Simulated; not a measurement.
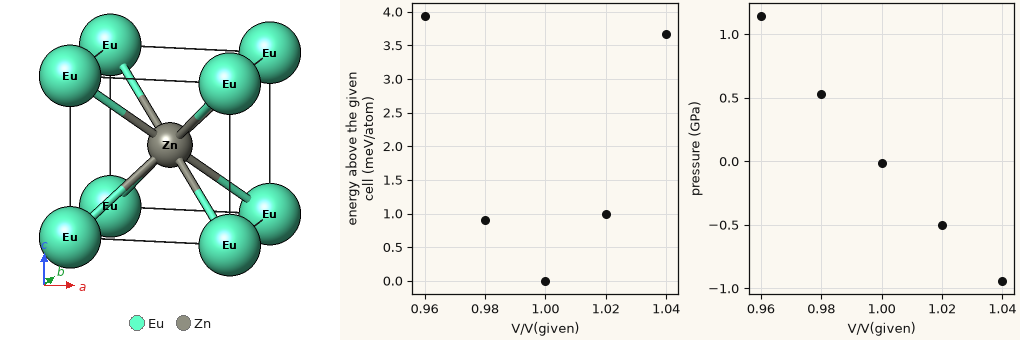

Calculation: plane-wave density functional theory, PAW datasets, Gaussian smearing 0.05 eV: equation of state, the given zero-pressure cell scaled in volume with shape and atoms relaxed (as far as symmetry leaves them free). Level: revPBE, collinear spin. Hubbard U_eff: Eu 6 eV. The state reached is ferromagnetic.

```tsv
setting	value
exact exchange fraction	0
fraction rule	fixed
exchange screening	0 1/Å
wave cutoff	420 eV
k mesh	8×8×8
```

Cell as given: a = 3.872 Å, b = 3.872 Å, c = 3.872 Å, α = 90.00°, β = 90.00°, γ = 90.00°; 2 atoms.

Figure. Energy above the given cell and pressure against V/V(given) for EuZn, space group Pm-3m (No. 221) (cell built by us, not taken from a database). The conventional cell is drawn beside the plot.

V(given) is 29.02 Å³/atom.

The energy above the given cell is 3.93 meV/atom at V/V(given) 0.96 and 3.67 meV/atom at 1.04; the lowest computed point is at V/V(given) 1.00 (0.00 meV/atom), and no other minimum shows among the points. The pressure falls from 1.14 GPa at V/V(given) 0.96 to −0.94 GPa at 1.04, and changes sign near 1.00. The bulk modulus is 26.2 GPa. The bulk modulus pressure slope is 4.45. The gap on the k mesh is 0 eV.

Caveats: filled bands differ between k-points; no spin-orbit coupling, which matters for these elements; state of the open shells carried from another run.

Cost: 5 of the runs behind this (revPBE+U single point; inputs of 2 atoms) needed 3.2 to 4 s of wall time each (median 3.5 s), on 4 threads of Arm Neoverse V2. Launch command: `dft run input.yaml --threads 4 --pin off --max-ram 6144MiB --backend cpu --events-out ev --progress --plain --runs-dir out`. The hosts were shared, and the program was a development build.
